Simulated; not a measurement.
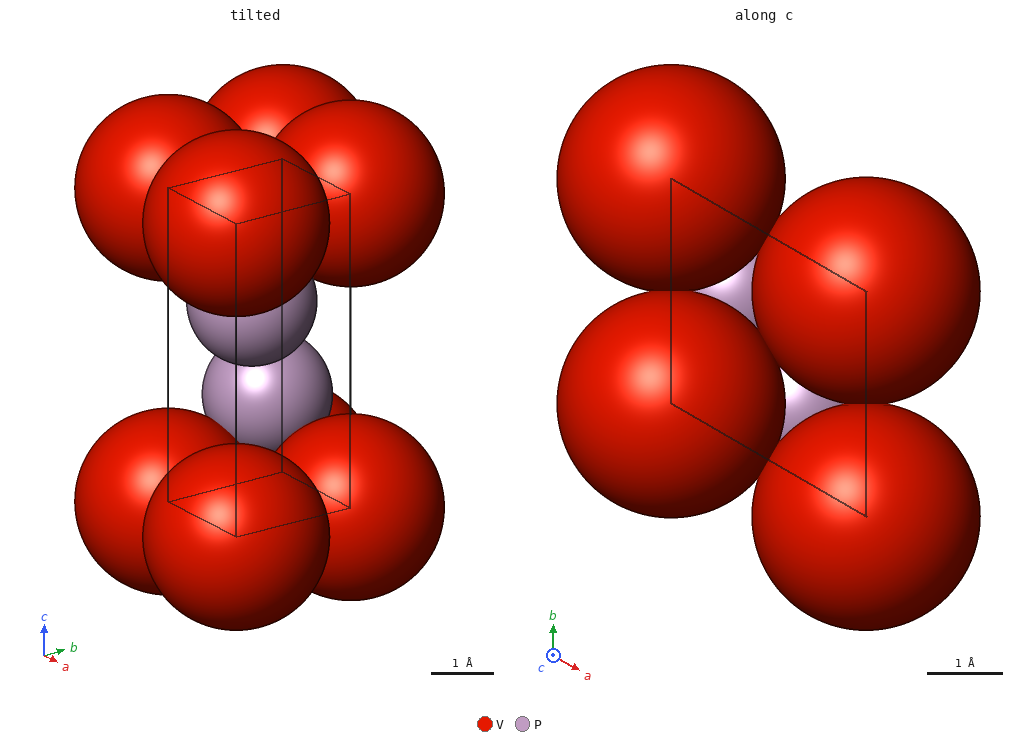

We look at a space-filling model of the crystal slightly off an axis and along the c axis. Lines trace the edges of the conventional unit cell.

VP$_{2}$, space group P-3m1 (No. 164), a = 3.002 Å, b = 3.002 Å, c = 5.215 Å, α = 90.00°, β = 90.00°, γ = 120.00°. The cell started as a structure type filled with these elements by a generator (whether the compound takes this form wasn't checked). Earlier steps of the study, as a rule a relaxation of our own, may have changed the cell and positions, so they can lie some per cent off the listed ones. It was the input of a calculation with the program.

This one geometry was computed with an electronic-structure code (DFT, plane waves, PAW) at five levels of theory: LDA, PBE, PBE with spin-orbit coupling, PBEsol and r2SCAN.

Q: Which level gives the highest pressure at this volume, and what does that say about its equilibrium volume?

A: Highest: PBE (0.0 GPa) and PBE with spin-orbit coupling (0.0 GPa), which points to the largest equilibrium volume. Lowest, with the smallest volume: LDA (-8.3 GPa). Levels within 0.5 GPa of each other can't be told apart.

Q: How does the band gap change with the level of theory?

A: All levels give a metal.

Q: Collect the results in a table.

A:
| level | cutoff (eV) | k-mesh of the run's cell | gap (eV) | pressure (GPa) | absolute moment (μB/atom) |
| --- | --- | --- | --- | --- | --- |
| LDA | 420 | 12×12×8 | metal | -8.3 | 0.00 |
| PBE | 420 | 12×12×8 | metal | 0.0 | 0.00 |
| PBE with spin-orbit coupling | 420 | 12×12×8 | metal | 0.0 | 0.00 |
| PBEsol | 420 | 12×12×8 | metal | -5.4 | 0.00 |
| r2SCAN | 500 | 12×12×8 | metal | -1.0 | 0.00 |

Gaps are taken on the k-mesh, the band path or extra points of each run.

Wall times with 3 atoms in the input: PBEsol single point, 6.1 s; LDA single point, 6.3 s; PBE single point, 7.9 s; r2SCAN single point, 25 s; PBE single point with spin-orbit coupling, 60 s. They ran on 2 threads of Arm Neoverse V1. Launch command: `dft run input.yaml --threads 2 --pin off --max-ram 2662MiB --backend cpu --events-out ev --progress --plain --runs-dir out`. This isn't a like-for-like benchmark. The hosts were shared with other jobs. The program was a development build.
